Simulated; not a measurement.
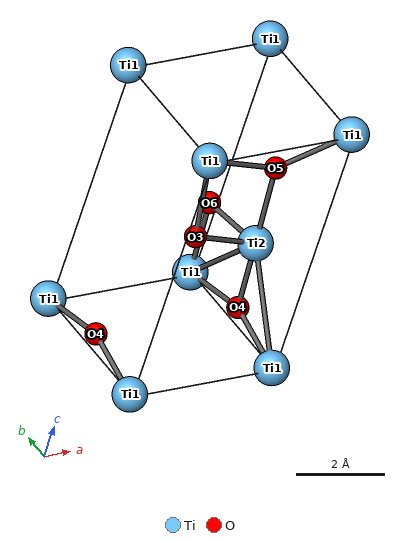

**Figure 1.** The input geometry of the first run (ball-and-stick view of the cell of the calculation, seen at an oblique angle; atoms are numbered from 1 in the order of the input).

# What a change does: single-point calculation on TiO$_{2}$

System: TiO$_{2}$ (P1, 6 atoms in the cell).
Method of the first run: DFT, r2SCAN, plane waves, PAW, Ueff = 4.21 eV on Ti d, no spin polarisation.

The structure is a deliberately distorted cell. Text and figures count atoms from 1; the logs count them from 0 in places.

### Input, the first run
```yaml
crystal:
  lattice:
    - [0.032322, 3.835366, -0.082894]
    - [3.793946, 0.032322, 0.009684]
    - [1.900897, 2.038595, -4.891755]
  atoms:
    - { symbol: Ti, position: [0.98643, 0.01602, 0.005294] }
    - { symbol: Ti, position: [0.763068, 0.2713, 0.459841] }
    - { symbol: O, position: [0.218457, 0.183511, 0.586111] }
    - { symbol: O, position: [0.954212, 0.456244, 0.087387] }
    - { symbol: O, position: [0.564997, 0.090922, 0.878695] }
    - { symbol: O, position: [0.756837, 0.788713, 0.422475] }
kpoints:
  mp_grid: { grid: [5, 5, 4], shift: [0.0, 0.0, 0.0] }
magnetization:
  spin_polarized: false
scf:
  occupations: { method: tetrahedron }
  mixing: { preconditioner: kerker }
hamiltonian:
  pseudopotentials: { kind: paw, source: dft }
  xc: r2scan
  hubbard:
    projectors: all-electron-ortho-atomic
    sites: [{ species: Ti, l: d, u_eff: 4.21 }]
    double_counting: amf
basis:
  ecutwfc: 500
output:
  forces: true
  stress: true
  eigenvalues: true
```

Launched with:
```bash
dft run input.yaml --threads 1 --pin off --max-ram 2560MiB --backend cpu --events-out ev --progress --plain --runs-dir out
```

Hardware: 1 thread of Arm Neoverse N1, 24 GiB of memory available, shared host.

### Output, shortened to warnings, some set-up lines, iterations and results (the first run)
```
Warning: output.forces, output.stress, relax.cell or npt_langevin: where a Kohn–Sham band that disperses or a degenerate level is filled in part under the method tetrahedron, the forces or the stress that this run publishes need not agree with its energy (scf.occupations.method in the input reference, under Limitations); prefer a smearing scheme for the forces or the stress
Warning: basis.ecutwfc = 500 eV is below the records' recommended 1050 eV, and the density's cutoff is lower with it unless basis.ecutrho_ratio is high enough to keep the records' density cutoff: compare with a run at a higher cutoff
Basis set: ecut = 500 eV, 1767 PW (Γ), exchange–correlation on 128×128×192 points (64 copies of the dense FFT grid, shifted against one another)
Symmetry: 1 space group operations
k-points: 51 of 100 (time reversal used)
Initial density: superposition of atomic densities (chi_scale 0.1, normalization cell, long waves of neutral atoms under a Hubbard term (reshape's long-wave potential 0.03 eV rms, cloud 2.26 Å wide))
[...]
SCF iter   1: F=—  HF=-7292.355211 eV  |F-HF|=—  |Δ(HF+E_count)|=         —  Δρ=1.32e-1  dr2=1.44e1  dr2_τ=4.77e0  ethr=3.10e-3  ⟨swp⟩=6.4  Hψ=6122  notcnv=0  defer=1
SCF iter   2: F=—  HF=-7289.521119 eV  |F-HF|=—  |Δ(HF+E_count)|=    2.83e0  Δρ=5.62e-2  dr2=7.84e-1  dr2_τ=2.46e0  ethr=3.10e-3  ⟨swp⟩=3.0  Hψ=4139  notcnv=0  defer=61
SCF iter   3: F=—  HF=-7289.661501 eV  |F-HF|=—  |Δ(HF+E_count)|=   1.40e-1  Δρ=2.96e-2  dr2=3.08e-1  dr2_τ=5.25e-2  ethr=1.63e-3  ⟨swp⟩=2.1  Hψ=1804  notcnv=0  defer=61
SCF iter   4: F=—  HF=-7289.732365 eV  |F-HF|=—  |Δ(HF+E_count)|=   7.09e-2  Δρ=5.70e-3  dr2=2.43e-2  dr2_τ=9.68e-3  ethr=6.42e-4  ⟨swp⟩=2.8  Hψ=2506  notcnv=0  defer=61
SCF iter   5: F=—  HF=-7289.733525 eV  |F-HF|=—  |Δ(HF+E_count)|=   1.16e-3  Δρ=2.98e-3  dr2=7.57e-3  dr2_τ=3.37e-3  ethr=5.06e-5  ⟨swp⟩=2.3  Hψ=2699  notcnv=0  defer=58
SCF iter   6: F=—  HF=-7289.733406 eV  |F-HF|=—  |Δ(HF+E_count)|=   1.18e-4  Δρ=1.07e-3  dr2=1.17e-3  dr2_τ=2.18e-4  ethr=1.58e-5  ⟨swp⟩=2.7  Hψ=2804  notcnv=0  defer=60
SCF iter   7: F=—  HF=-7289.733542 eV  |F-HF|=—  |Δ(HF+E_count)|=   1.36e-4  Δρ=6.66e-4  dr2=3.52e-4  dr2_τ=1.25e-4  ethr=2.43e-6  ⟨swp⟩=2.6  Hψ=2605  notcnv=0  defer=60
SCF iter   8: F=—  HF=-7289.733504 eV  |F-HF|=—  |Δ(HF+E_count)|=   3.85e-5  Δρ=2.44e-4  dr2=4.41e-5  dr2_τ=1.70e-5  ethr=7.33e-7  ⟨swp⟩=2.7  Hψ=2468  notcnv=0  defer=60
SCF iter   9: F=—  HF=-7289.733504 eV  |F-HF|=—  |Δ(HF+E_count)|=   1.93e-7  Δρ=1.37e-4  dr2=1.53e-5  dr2_τ=4.35e-6  ethr=9.18e-8  ⟨swp⟩=3.1  Hψ=2800  notcnv=0  defer=60
SCF iter  10: F=—  HF=-7289.733502 eV  |F-HF|=—  |Δ(HF+E_count)|=   1.29e-6  Δρ=4.14e-5  dr2=1.82e-6  dr2_τ=2.51e-7  ethr=3.19e-8  ⟨swp⟩=2.1  Hψ=2405  notcnv=0  defer=60
SCF iter  11: F=—  HF=-7289.733503 eV  |F-HF|=—  |Δ(HF+E_count)|=   1.59e-7  Δρ=3.20e-5  dr2=7.33e-7  dr2_τ=3.50e-7  ethr=3.79e-9  ⟨swp⟩=2.1  Hψ=2638  notcnv=0  defer=60
SCF iter  12: F=-7289.733503 eV  HF=-7289.733503 eV  |F-HF|=2.44e-9  |Δ(HF+E_count)|=   7.05e-8  Δρ=7.19e-6  dr2=6.40e-8  dr2_τ=7.52e-9  ethr=2.08e-10  ⟨swp⟩=7.0  Hψ=7079  …
SCF 1 converged in 12 iterations: F = -7289.733503 eV  dr2 = 6.40e-8
SCF converged after 12 iterations
Stability not checked: this state was not tested for a lower state beside it, because cold or Methfessel-Paxton smearing, or corrected tetrahedra, fill the levels in a way that the test cannot read (fill_not_monotonic; see scf.lower_state_search)
Free energy (F): -7289.733503 eV
Harris-Foulkes:  -7289.733503 eV  (|F-HF|=2.44e-9)
Internal energy: -7289.733503 eV  (E = F + TS)
E sigma→0 (E₀):  -7289.733503 eV
Fermi energy:    6.713303 eV
--- Per-component energies (eV) ---
  E_band       = -529.493748
  E_kinetic    = 1946.692715
  E_local      = -5087.908577  (includes V_loc(G=0)·N_el)
  E_nonlocal   = 923.714428
  E_hartree    = 1448.828483
  E_xc         = -710.228891
  E_vxc        = -1037.124276  (∫ρ·V_xc dr)
  E_hubbard    = -0.183750  (on-site DFT+U / exact-exchange correction)
  E_vhub       = -0.367505  (the Hubbard potential's part of the band-sum identity)
  E_paw        = -2551.172805  (= ΣΔE_a)
  E_vpaw       = -243.624976  (= ΣTr[D̂ρ^β])
  E_aug_tail   = 0.000314  (compensation charges beyond the density's cutoff)
  E_vtau       = 71.465305  (kinetic-family band-sum trace: ∫τ·v_τ [+ j·A + Jᵃ·Aᵃ] dr)
  E_ewald      = -3258.847894
  E_core_change = -0.627525  (= ΣΔE_core)
  E_smearing   = -0.000000  (= −TS)
  E_closure    = -0.000000  (closes the sum)
  Σ components = -7289.733503   (vs F -7289.733503, Δ=0.00e0)
DFT+U double counting: amf (around mean field; hamiltonian.hubbard.double_counting)
--- Forces (eV/Å), atoms counted from 1 ---
  atom   1  Ti    -0.76334142    -0.18407757     2.86609847
  atom   2  Ti    -0.03166962    -0.08536171    -4.84133501
  atom   3  O      0.37762684    -0.24422046     0.48132143
  atom   4  O      0.67527364     0.08142877     1.72673538
  atom   5  O     -0.26940939    -0.18039464    -1.96929713
  atom   6  O      0.01149069     0.61260098     1.73645069
  max |Σ_I F_I| component: 2.93e-5 eV/Å
--- Stress (GPa, compression-positive) ---
        8.917779      -1.544343      -2.759372
       -1.544343     -16.993208       3.015525
       -2.759371       3.015525       0.289211
  P = ⅓ Tr σ = -2.5954 GPa (-25.954 kbar)
Occupation matrices written to [file]
```

The input of the second run differs as follows (lines with − go, lines with + come):
```diff
-  mixing: { preconditioner: kerker }
-  pseudopotentials: { kind: paw, source: dft }
+  pseudopotentials: { kind: paw }
```

Predict how the results change.

The total energies belong to different models, so their difference says nothing on which is more stable or more accurate. The pressure goes from −2.60 to −1.94 GPa. The largest force goes from 4.842 to 4.759 eV/Å. The SCF takes 11 iterations against 12.

### Output, shortened to warnings, some set-up lines, iterations and results (the second run)
```
Warning: output.forces, output.stress, relax.cell or npt_langevin: where a Kohn–Sham band that disperses or a degenerate level is filled in part under the method tetrahedron, the forces or the stress that this run publishes need not agree with its energy (scf.occupations.method in the input reference, under Limitations); prefer a smearing scheme for the forces or the stress
Basis set: ecut = 500 eV, 1767 PW (Γ), exchange–correlation on 120×120×180 points (64 copies of the dense FFT grid, shifted against one another)
Symmetry: 1 space group operations
k-points: 51 of 100 (time reversal used)
Initial density: superposition of atomic densities (chi_scale 0.1, normalization cell, long waves of neutral atoms under a Hubbard term (reshape's long-wave potential 0.03 eV rms, cloud 2.26 Å wide))
[...]
SCF iter   1: F=—  HF=-7292.021177 eV  |F-HF|=—  |Δ(HF+E_count)|=         —  Δρ=7.31e-2  dr2=4.07e0  dr2_τ=6.99e-1  ethr=3.10e-3  ⟨swp⟩=6.0  Hψ=6418  notcnv=0
SCF iter   2: F=—  HF=-7291.872590 eV  |F-HF|=—  |Δ(HF+E_count)|=   1.49e-1  Δρ=4.43e-2  dr2=1.12e0  dr2_τ=2.12e-1  ethr=3.10e-3  ⟨swp⟩=2.1  Hψ=3106  notcnv=0  defer=61
SCF iter   3: F=—  HF=-7291.938640 eV  |F-HF|=—  |Δ(HF+E_count)|=   6.60e-2  Δρ=2.42e-2  dr2=4.73e-1  dr2_τ=2.33e-2  ethr=2.33e-3  ⟨swp⟩=2.1  Hψ=2411  notcnv=0  defer=61
SCF iter   4: F=—  HF=-7291.962835 eV  |F-HF|=—  |Δ(HF+E_count)|=   2.42e-2  Δρ=7.54e-3  dr2=3.78e-2  dr2_τ=5.06e-3  ethr=9.86e-4  ⟨swp⟩=2.8  Hψ=3024  notcnv=0  defer=61
SCF iter   5: F=—  HF=-7291.964306 eV  |F-HF|=—  |Δ(HF+E_count)|=   1.47e-3  Δρ=3.30e-3  dr2=7.46e-3  dr2_τ=7.78e-4  ethr=7.87e-5  ⟨swp⟩=2.0  Hψ=2434  notcnv=0  defer=61
SCF iter   6: F=—  HF=-7291.966152 eV  |F-HF|=—  |Δ(HF+E_count)|=   1.85e-3  Δρ=1.08e-3  dr2=7.15e-4  dr2_τ=7.69e-5  ethr=1.56e-5  ⟨swp⟩=2.0  Hψ=2431  notcnv=0  defer=61
SCF iter   7: F=—  HF=-7291.966497 eV  |F-HF|=—  |Δ(HF+E_count)|=   3.45e-4  Δρ=5.57e-4  dr2=1.90e-4  dr2_τ=2.39e-5  ethr=1.49e-6  ⟨swp⟩=2.9  Hψ=2650  notcnv=0  defer=61
SCF iter   8: F=—  HF=-7291.966498 eV  |F-HF|=—  |Δ(HF+E_count)|=   1.67e-6  Δρ=2.06e-4  dr2=2.24e-5  dr2_τ=3.01e-6  ethr=3.96e-7  ⟨swp⟩=2.8  Hψ=2623  notcnv=0  defer=61
SCF iter   9: F=—  HF=-7291.966502 eV  |F-HF|=—  |Δ(HF+E_count)|=   3.83e-6  Δρ=5.95e-5  dr2=2.03e-6  dr2_τ=2.33e-7  ethr=4.66e-8  ⟨swp⟩=2.0  Hψ=2520  notcnv=0  defer=61
SCF iter  10: F=—  HF=-7291.966503 eV  |F-HF|=—  |Δ(HF+E_count)|=   3.21e-7  Δρ=2.37e-5  dr2=3.37e-7  dr2_τ=4.51e-8  ethr=4.23e-9  ⟨swp⟩=2.8  Hψ=2657  notcnv=0  defer=61
SCF iter  11: F=-7291.966503 eV  HF=-7291.966503 eV  |F-HF|=7.02e-9  |Δ(HF+E_count)|=   1.04e-7  Δρ=7.97e-6  dr2=4.86e-8  dr2_τ=2.95e-9  ethr=2.08e-10  ⟨swp⟩=8.8  Hψ=6038  …
SCF 1 converged in 11 iterations: F = -7291.966503 eV  dr2 = 4.86e-8
SCF converged after 11 iterations
Stability not checked: this state was not tested for a lower state beside it, because cold or Methfessel-Paxton smearing, or corrected tetrahedra, fill the levels in a way that the test cannot read (fill_not_monotonic; see scf.lower_state_search)
Free energy (F): -7291.966503 eV
Harris-Foulkes:  -7291.966503 eV  (|F-HF|=7.02e-9)
Internal energy: -7291.966503 eV  (E = F + TS)
E sigma→0 (E₀):  -7291.966503 eV
Fermi energy:    6.757266 eV
--- Per-component energies (eV) ---
  E_band       = -525.655515
  E_kinetic    = 1249.585493
  E_local      = -3667.469055  (includes V_loc(G=0)·N_el)
  E_nonlocal   = 192.780082
  E_hartree    = 1422.307951
  E_xc         = -481.866259
  E_vxc        = -692.295178  (∫ρ·V_xc dr)
  E_hubbard    = -0.185981  (on-site DFT+U / exact-exchange correction)
  E_vhub       = -0.371958  (the Hubbard potential's part of the band-sum identity)
  E_paw        = -2747.640490  (= ΣΔE_a)
  E_vpaw       = -498.464760  (= ΣTr[D̂ρ^β])
  E_aug_tail   = 0.004328  (compensation charges beyond the density's cutoff)
  E_vtau       = 45.960993  (kinetic-family band-sum trace: ∫τ·v_τ [+ j·A + Jᵃ·Aᵃ] dr)
  E_ewald      = -3258.847894
  E_core_change = -0.634678  (= ΣΔE_core)
  E_smearing   = -0.000000  (= −TS)
  E_closure    = 0.000000  (closes the sum)
  Σ components = -7291.966503   (vs F -7291.966503, Δ=0.00e0)
DFT+U double counting: amf (around mean field; hamiltonian.hubbard.double_counting)
--- Forces (eV/Å), atoms counted from 1 ---
  atom   1  Ti    -0.74715931    -0.16096201     2.85616377
  atom   2  Ti    -0.02568597    -0.01416591    -4.75846652
  atom   3  O      0.37898348    -0.31953188     0.49453474
  atom   4  O      0.64911345     0.08613653     1.69281810
  atom   5  O     -0.24924938    -0.20509433    -1.96688399
  atom   6  O     -0.00600451     0.61363902     1.68182248
  max |Σ_I F_I| component: 2.14e-5 eV/Å
--- Stress (GPa, compression-positive) ---
        9.602528      -1.575858      -2.768927
       -1.575856     -16.287640       3.084573
       -2.768928       3.084569       0.876335
  P = ⅓ Tr σ = -1.9363 GPa (-19.363 kbar)
Occupation matrices written to [file]
```

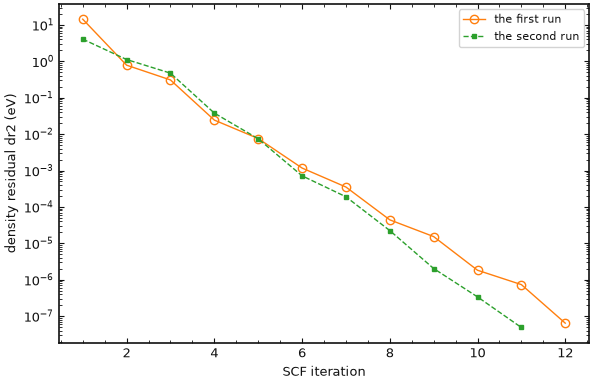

**Figure 2.** Convergence of the two runs: density residual dr2 against the SCF iteration. The first run takes 12 iterations in all, and the second run takes 11.

### The two runs side by side

| quantity | the first run | the second run |
| --- | --- | --- |
| outcome | converged | converged |
| free energy per atom (eV) | −1214.9556 | −1215.3278 |
| gap on the mesh (eV) | 2.51 | 2.52 |
| pressure (GPa) | −2.60 | −1.94 |
| largest force (eV/Å) | 4.842 | 4.759 |
| SCF iterations | 12 | 11 |
| irreducible k-points | 51 | 51 |
| plane waves at Γ | 1767 | 1767 |
| wall time (shared host) | 71 s | 66 s |

For the first run: Warnings: the cutoff is below the recommended one.
